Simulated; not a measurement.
Run report: CdTe, geometry relaxation (part 1 of 2)

The run: geometry relaxation of CdTe (F-43m, 2 atoms in the cell). Method and program: DFT, PBE, PAW with the program's default frozen-core files, scalar-relativistic, no spin polarisation.

The structure was built on a prototype by a generator; it need not be a known phase. It belongs to a series of runs on one base structure; here: cell relaxed at zero pressure. Figures and captions count atoms from 1; the log counts them from 0 in places.

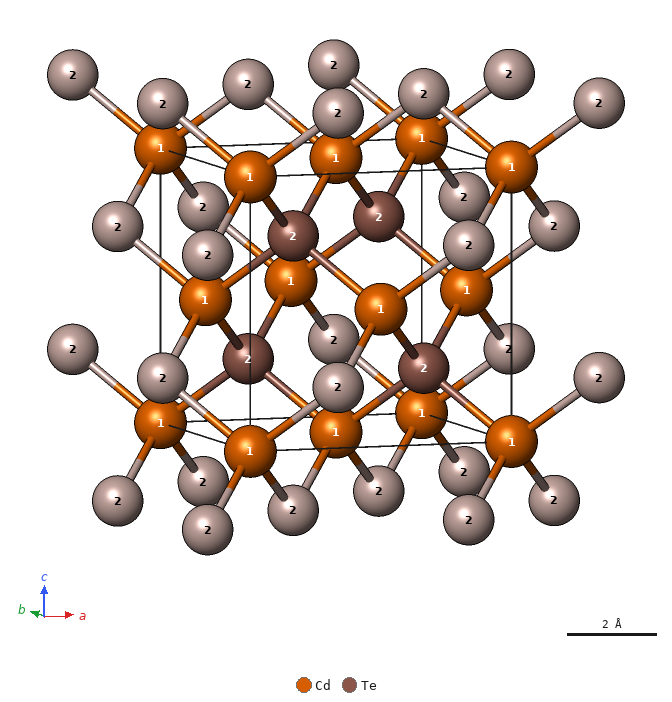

*The starting structure (ball-and-stick view of the cell 4 times as large as that of the calculation, set on its symmetry axes, seen slightly off an axis; neighbours outside the cell are drawn fainter; atoms are numbered from 1 in the order of the input).*

Near neighbours in the crystal (not all of them lie inside the picture): Cd has 4 Te at 2.69 Å; Te has 4 Cd at 2.69 Å.

Key numbers:

- outcome: converged
- space group (tolerance 0.01 Å): F-43m (216)
- electrons treated: 36
- free energy: −15235.3396 eV
- Fermi energy: 7.031 eV
- pressure: 0.04 GPa
- final volume: 72.39 Å³
- largest force (length of the vector) at the end: under 0.001 eV/Å
- final cell: a = 4.678 Å, b = 4.678 Å, c = 4.678 Å, α = 60.00°, β = 60.00°, γ = 60.00°
- hardware: 1 thread of Intel Xeon (Granite Rapids), 64 GiB of memory available, shared host
- wall time: 35 s
- peak memory: 0.49 GiB

The input:
```yaml
crystal:
  lattice:
    - [0.0, 3.107232506, 3.107232506]
    - [3.107232506, 0.0, 3.107232506]
    - [3.107232506, 3.107232506, 0.0]
  atoms:
    - { symbol: Cd, position: [0.0, 0.0, 0.0] }
    - { symbol: Te, position: [0.25, 0.25, 0.25] }
kpoints:
  mp_grid: { grid: [11, 11, 11] }
scf:
  occupations: { method: fermi_dirac, width: 0.08 }
hamiltonian:
  xc: pbe
  pseudopotentials: { kind: paw }
output:
  forces: true
  stress: true
  write_density: true
  write_potential: true
  elf: true
  volumetric_format: npy
relax:
  f_tol: 0.005
  max_steps: 40
  cell: {}
```

Launch command:
```bash
dft run input.yaml --threads 1 --pin off --max-ram 2048MiB --backend cpu --events-out ev --progress --plain --runs-dir out
```

What the program printed:
```
Engine: dft, x86_64-unknown-linux-gnu
Pseudopotentials: kind: paw
Pseudopotential: Cd, paw, valence charge 20, recommended cutoff 420 eV (normal), Cd.paw
Pseudopotential: Te, paw, valence charge 16, recommended cutoff 420 eV (normal), Te.paw
Functional definition: PBE
  parameter kappa = 0.804
  parameter beta = 0.06672455060314922
  exchange = pbe_x(kappa = kappa, mu = beta*pi^2/3)
  correlation = pbe_c(beta = beta)
Crystal: 2 atoms, lattice volume = 60.000 Å³
Basis set: ecut = 420 eV, 1211 PW (Γ), exchange–correlation on 60×60×60 points (8 copies of the dense FFT grid, shifted against one another)
Bands: 22, of which v1, the nominal top of the filled ones, is band 18 counted from 1 (17 counted from 0)
Symmetry: 24 space group operations
Space group: F-43m (ITA 216), of the structure as read, at distance tolerance 3.9e-5 Å
k-points: 56 of 1331 (time reversal used)
Non-local potential: Cd, projectors of the file, l = 0: 3, l = 1: 2, l = 2: 2, l = 3: 1
Non-local potential: Te, projectors of the file, l = 0: 2, l = 1: 2, l = 2: 2, l = 3: 2
PAW form: soft (Blöchl's): semilocal exchange-correlation on the pseudo side does not see the compensation charge
PAW one-centre angular grid: Cd, 590 points (default); XC on 64 Gauss nodes
PAW one-centre angular grid: Te, 590 points (default); XC on 64 Gauss nodes
Initial density: superposition of atomic densities (neutral atoms: chi_scale 0, normalization atom), corrected by the library's trained network
Initial wavefunctions: pseudopotential atomic-orbital guess
Functional: x = pbe(κ = 0.804, μ = 0.2195149727645171), c = pbe(β = 0.06672455060314922)
SCF iter   1: F=—  HF=-15235.001916 eV  |F-HF|=—  |Δ(HF+E_count)|=         —  Δρ=1.26e-3  dr2=1.96e-3  ethr=1.77e-3  ⟨swp⟩=5.9  Hψ=5800  notcnv=0
preconditioner: auto → none  [insulator: Δε(μ)=1.150 eV  Ē_g=11.979 eV  σ=0.080 eV  W_gap=1.00  n_scr=14 (ndim 8)  ℏωp=20.3 eV  f_vac=0.153  D(μ)=0.00/eV (n_scr^D=0)  ε∞_Penn≈3.9]
SCF iter   2: F=—  HF=-15235.001422 eV  |F-HF|=—  |Δ(HF+E_count)|=   4.95e-4  Δρ=5.40e-4  dr2=1.67e-4  ethr=5.45e-6  ⟨swp⟩=2.2  Hψ=2197  notcnv=0
SCF iter   3: F=—  HF=-15235.001434 eV  |F-HF|=—  |Δ(HF+E_count)|=   1.23e-5  Δρ=2.00e-4  dr2=2.34e-5  ethr=4.63e-7  ⟨swp⟩=2.0  Hψ=2185  notcnv=0
SCF iter   4: F=—  HF=-15235.001437 eV  |F-HF|=—  |Δ(HF+E_count)|=   3.00e-6  Δρ=6.48e-5  dr2=1.98e-6  ethr=6.49e-8  ⟨swp⟩=2.0  Hψ=1723  notcnv=0
iter 5 did not close the SCF: its close was put off for the readings that it lacked (scf_convergence_deferred on its scf_iter line)
SCF iter   5: F=-15235.001443 eV  HF=-15235.001443 eV  |F-HF|=1.90e-7  |Δ(HF+E_count)|=   5.49e-6  Δρ=1.23e-5  dr2=5.87e-8  ethr=5.49e-9  ⟨swp⟩=2.0  Hψ=1737  notcnv=0
SCF iter   6: F=-15235.001443 eV  HF=-15235.001443 eV  |F-HF|=2.20e-9  |Δ(HF+E_count)|=   2.26e-7  Δρ=1.35e-6  dr2=7.67e-10  ethr=1.63e-10  ⟨swp⟩=6.9  Hψ=7520  notcnv=0
SCF 1 converged in 6 iterations: F = -15235.001443 eV  dr2 = 7.67e-10
  greatest PAW one-centre occupation: 1.000 electrons in one spin orbital (limit 2), on the Cd atom at site 0 (counted from 0), in its partial waves of l = 0
relax step   1: F+E_penalty+E_count = -15235.00144285 eV  Δ(F+E_penalty+E_count) = +0.000e0 eV  max|allowed force component| = 8.327e-17 eV/Å  Δτ_max = 0.0000 Å  P = +10.408 GPa  Ω = 60.000 Å³  (6 SCF iters, dr2 threshold 1.00e-7 eV, accepted)
Crystal: 2 atoms, lattice volume = 69.210 Å³
Basis set: ecut = 420 eV, 1363 PW (Γ), exchange–correlation on 60×60×60 points (8 copies of the dense FFT grid, shifted against one another)
Initial density: handed on by an earlier stage of this run
Initial wavefunctions: those handed on with the density
iter 1 solved again at ethr=1.69e-5 eV; its pass at ethr=3.10e-3 eV (dr2=6.08e-3 eV) is discarded
SCF iter   1: F=—  HF=-15235.319631 eV  |F-HF|=—  |Δ(HF+E_count)|=         —  Δρ=3.14e-3  dr2=6.33e-3  ethr=1.69e-5  ⟨swp⟩=1.5  Hψ=7902  notcnv=0
preconditioner: auto → none  [insulator: Δε(μ)=0.746 eV  Ē_g=11.357 eV  σ=0.080 eV  W_gap=0.96  n_scr=14 (ndim 8)  ℏωp=18.9 eV  f_vac=0.206  D(μ)=0.00/eV (n_scr^D=0)  ε∞_Penn≈3.8]
SCF iter   2: F=—  HF=-15235.319805 eV  |F-HF|=—  |Δ(HF+E_count)|=   1.74e-4  Δρ=1.15e-3  dr2=1.14e-3  ethr=1.69e-5  ⟨swp⟩=2.0  Hψ=1549  notcnv=0
SCF iter   3: F=—  HF=-15235.320289 eV  |F-HF|=—  |Δ(HF+E_count)|=   4.83e-4  Δρ=7.27e-4  dr2=3.15e-4  ethr=3.18e-6  ⟨swp⟩=2.0  Hψ=1737  notcnv=0
SCF iter   4: F=—  HF=-15235.320238 eV  |F-HF|=—  |Δ(HF+E_count)|=   5.03e-5  Δρ=1.10e-4  dr2=7.03e-6  ethr=8.75e-7  ⟨swp⟩=2.1  Hψ=1942  notcnv=0
SCF iter   5: F=—  HF=-15235.320251 eV  |F-HF|=—  |Δ(HF+E_count)|=   1.28e-5  Δρ=3.75e-5  dr2=8.01e-7  ethr=1.95e-8  ⟨swp⟩=2.4  Hψ=1908  notcnv=0
SCF iter   6: F=-15235.320253 eV  HF=-15235.320253 eV  |F-HF|=4.82e-8  |Δ(HF+E_count)|=   1.53e-6  Δρ=4.25e-6  dr2=1.44e-8  ethr=5.56e-10  ⟨swp⟩=9.3  Hψ=7700  notcnv=0
SCF 2 converged in 6 iterations: F = -15235.320253 eV  dr2 = 1.44e-8
relax step   2: F+E_penalty+E_count = -15235.32025263 eV  Δ(F+E_penalty+E_count) = -3.188e-1 eV  max|allowed force component| = 2.139e-17 eV/Å  Δτ_max = 0.0000 Å  P = +1.821 GPa  Ω = 69.210 Å³  energy of the carried Pulay correction = -2.156e-3 eV  (6 SCF iters, dr2 threshold 2.00e-7 eV, accepted)
Crystal: 2 atoms, lattice volume = 71.535 Å³
Basis set: ecut = 420 eV, 1411 PW (Γ), exchange–correlation on 60×60×60 points (8 copies of the dense FFT grid, shifted against one another)
iter 1 solved again at ethr=6.20e-7 eV; its pass at ethr=3.10e-3 eV (dr2=2.23e-4 eV) is discarded
SCF iter   1: F=—  HF=-15235.336150 eV  |F-HF|=—  |Δ(HF+E_count)|=         —  Δρ=5.95e-4  dr2=2.65e-4  ethr=6.20e-7  ⟨swp⟩=2.3  Hψ=7932  notcnv=0
preconditioner: auto → none  [insulator: Δε(μ)=0.630 eV  Ē_g=11.202 eV  σ=0.080 eV  W_gap=0.92  n_scr=14 (ndim 8)  ℏωp=18.6 eV  f_vac=0.207  D(μ)=0.00/eV (n_scr^D=0)  ε∞_Penn≈3.8]
SCF iter   2: F=—  HF=-15235.336166 eV  |F-HF|=—  |Δ(HF+E_count)|=   1.59e-5  Δρ=2.50e-4  dr2=5.13e-5  ethr=6.20e-7  ⟨swp⟩=2.0  Hψ=1382  notcnv=0
SCF iter   3: F=—  HF=-15235.336164 eV  |F-HF|=—  |Δ(HF+E_count)|=   1.94e-6  Δρ=5.88e-5  dr2=3.77e-6  ethr=1.43e-7  ⟨swp⟩=2.0  Hψ=1737  notcnv=0
SCF iter   4: F=—  HF=-15235.336164 eV  |F-HF|=—  |Δ(HF+E_count)|=   4.22e-7  Δρ=1.79e-5  dr2=2.21e-7  ethr=1.05e-8  ⟨swp⟩=2.0  Hψ=2017  notcnv=0
SCF iter   5: F=-15235.336164 eV  HF=-15235.336164 eV  |F-HF|=3.60e-8  |Δ(HF+E_count)|=   1.52e-7  Δρ=1.03e-5  dr2=6.56e-8  ethr=5.56e-10  ⟨swp⟩=9.0  Hψ=7722  notcnv=0
SCF 3 converged in 5 iterations: F = -15235.336164 eV  dr2 = 6.56e-8
relax step   3: F+E_penalty+E_count = -15235.33616385 eV  Δ(F+E_penalty+E_count) = -1.591e-2 eV  max|allowed force component| = 5.175e-17 eV/Å  Δτ_max = 0.0000 Å  P = +0.475 GPa  Ω = 71.535 Å³  energy of the carried Pulay correction = -2.626e-3 eV  (5 SCF iters, dr2 threshold 2.00e-7 eV, accepted)
Crystal: 2 atoms, lattice volume = 72.394 Å³
iter 1 solved again at ethr=8.66e-8 eV; its pass at ethr=3.10e-3 eV (dr2=3.12e-5 eV) is discarded
SCF iter   1: F=—  HF=-15235.337353 eV  |F-HF|=—  |Δ(HF+E_count)|=         —  Δρ=2.01e-4  dr2=3.35e-5  ethr=8.66e-8  ⟨swp⟩=2.9  Hψ=7772  notcnv=0
preconditioner: auto → none  [insulator: Δε(μ)=0.591 eV  Ē_g=11.155 eV  σ=0.080 eV  W_gap=0.89  n_scr=14 (ndim 8)  ℏωp=18.5 eV  f_vac=0.207  D(μ)=0.00/eV (n_scr^D=0)  ε∞_Penn≈3.8]
SCF iter   2: F=—  HF=-15235.337348 eV  |F-HF|=—  |Δ(HF+E_count)|=   4.32e-6  Δρ=9.30e-5  dr2=6.82e-6  ethr=8.66e-8  ⟨swp⟩=1.9  Hψ=1309  notcnv=0
SCF iter   3: F=—  HF=-15235.337351 eV  |F-HF|=—  |Δ(HF+E_count)|=   2.31e-6  Δρ=3.26e-5  dr2=1.23e-6  ethr=1.90e-8  ⟨swp⟩=2.0  Hψ=1737  notcnv=0
SCF iter   4: F=-15235.337350 eV  HF=-15235.337350 eV  |F-HF|=4.58e-10  |Δ(HF+E_count)|=   3.09e-7  Δρ=9.04e-6  dr2=5.45e-8  ethr=5.56e-10  ⟨swp⟩=7.0  Hψ=8368  notcnv=0
SCF 4 converged in 4 iterations: F = -15235.337350 eV  dr2 = 5.45e-8
relax step   4: F+E_penalty+E_count = -15235.33735043 eV  Δ(F+E_penalty+E_count) = -1.187e-3 eV  max|allowed force component| = 4.106e-17 eV/Å  Δτ_max = 0.0000 Å  P = +0.034 GPa  Ω = 72.394 Å³  energy of the carried Pulay correction = -2.793e-3 eV  (4 SCF iters, dr2 threshold 2.00e-7 eV, accepted)
Basis set: ecut = 420 eV, 1411 PW (Γ), exchange–correlation on 64×64×64 points (8 copies of the dense FFT grid, shifted against one another)
Initial wavefunctions: pseudopotential atomic-orbital guess (no wavefunctions were taken with the density)
iter 1 solved again at ethr=1.14e-7 eV; its pass at ethr=3.10e-3 eV (dr2=4.12e-5 eV) is discarded
SCF iter   1: F=—  HF=-15235.337425 eV  |F-HF|=—  |Δ(HF+E_count)|=         —  Δρ=3.88e-4  dr2=7.07e-6  ethr=1.14e-7  ⟨swp⟩=4.0  Hψ=9050  notcnv=0
preconditioner: auto → none  [insulator: Δε(μ)=0.590 eV  Ē_g=11.156 eV  σ=0.080 eV  W_gap=0.89  n_scr=14 (ndim 8)  ℏωp=18.5 eV  f_vac=0.205  D(μ)=0.00/eV (n_scr^D=0)  ε∞_Penn≈3.8]
SCF iter   2: F=—  HF=-15235.339007 eV  |F-HF|=—  |Δ(HF+E_count)|=   1.58e-3  Δρ=1.90e-4  dr2=1.59e-6  ethr=1.96e-8  ⟨swp⟩=3.0  Hψ=2291  notcnv=0
SCF iter   3: F=—  HF=-15235.339545 eV  |F-HF|=—  |Δ(HF+E_count)|=   5.38e-4  Δρ=3.23e-5  dr2=2.29e-7  ethr=4.42e-9  ⟨swp⟩=2.0  Hψ=1737  notcnv=0
SCF iter   4: F=—  HF=-15235.339555 eV  |F-HF|=—  |Δ(HF+E_count)|=   1.00e-5  Δρ=9.90e-6  dr2=2.34e-8  ethr=6.35e-10  ⟨swp⟩=2.4  Hψ=2210  notcnv=0
SCF iter   5: F=—  HF=-15235.339556 eV  |F-HF|=—  |Δ(HF+E_count)|=   9.62e-7  Δρ=2.14e-6  dr2=7.74e-10  ethr=6.49e-11  ⟨swp⟩=2.0  Hψ=1730  notcnv=0
SCF iter   6: F=—  HF=-15235.339556 eV  |F-HF|=—  |Δ(HF+E_count)|=   4.48e-8  Δρ=3.29e-7  dr2=4.91e-11  ethr=2.15e-12  ⟨swp⟩=2.9  Hψ=2365  notcnv=0
SCF iter   7: F=-15235.339556 eV  HF=-15235.339556 eV  |F-HF|=2.73e-11  |Δ(HF+E_count)|=  9.35e-10  Δρ=5.01e-8  dr2=1.22e-12  ethr=1.00e-12  ⟨swp⟩=6.9  Hψ=5501  notcnv=0
SCF 5 converged in 7 iterations: F = -15235.339556 eV  dr2 = 1.22e-12
relax step   5: F+E_penalty+E_count = -15235.33955607 eV  Δ(F+E_penalty+E_count) = -2.206e-3 eV  max|allowed force component| = 3.990e-17 eV/Å  Δτ_max = 0.0000 Å  P = +0.040 GPa  Ω = 72.394 Å³  stress off target by 3.98e-2 GPa  SCF on the basis re-selected at this cell (its energy is not comparable with the rows above)  (7 SCF iters)
```

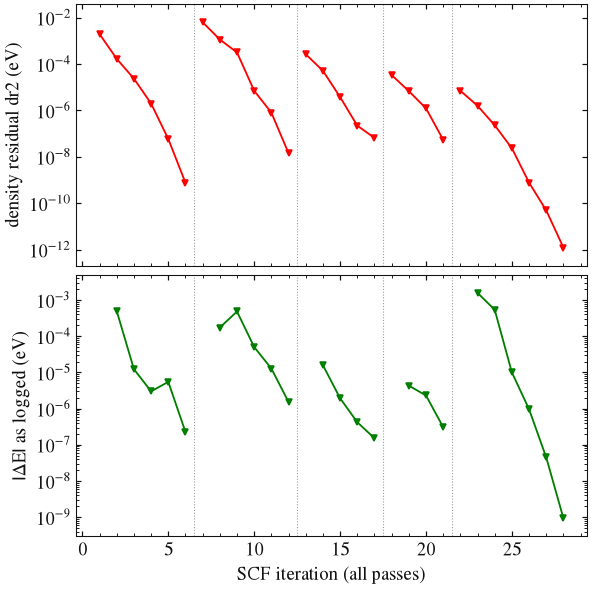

*Convergence of the self-consistent field: density residual dr2 and size of the energy change against the SCF iteration. The dotted lines part the SCF passes of the relaxation: geometry steps, rejected trials and re-solves on a re-selected basis.*

The 5 passes take 4 to 7 iterations each, 28 in all.

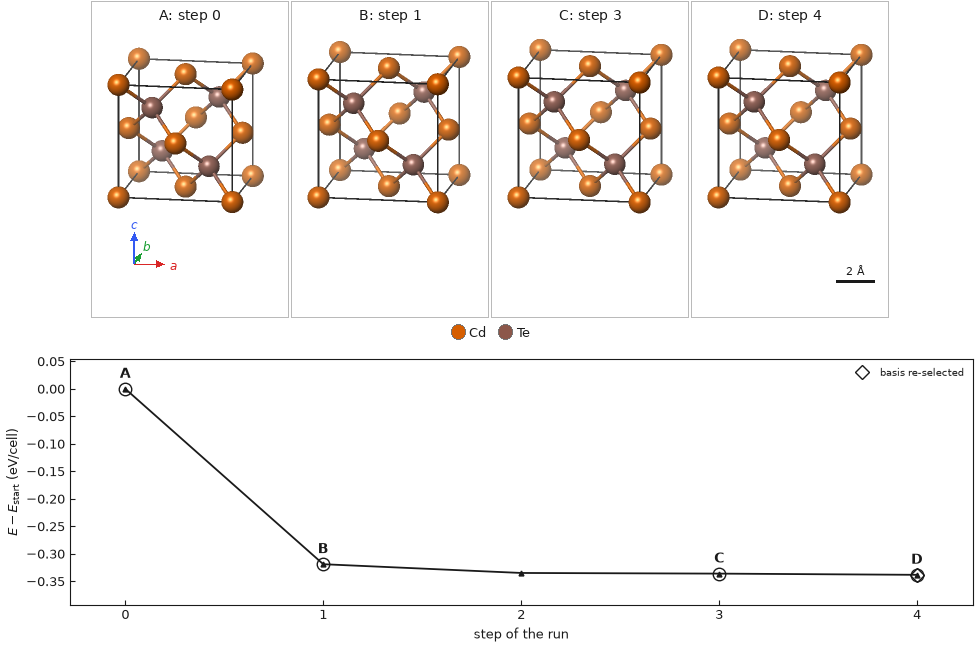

*Frames of the relaxation (ball-and-stick view of the cell 4 times as large as that of the calculation, set on its symmetry axes, seen slightly off an axis) above the curves, on which the letters mark them (the first geometry is step 0 here and step 1 in the log).*
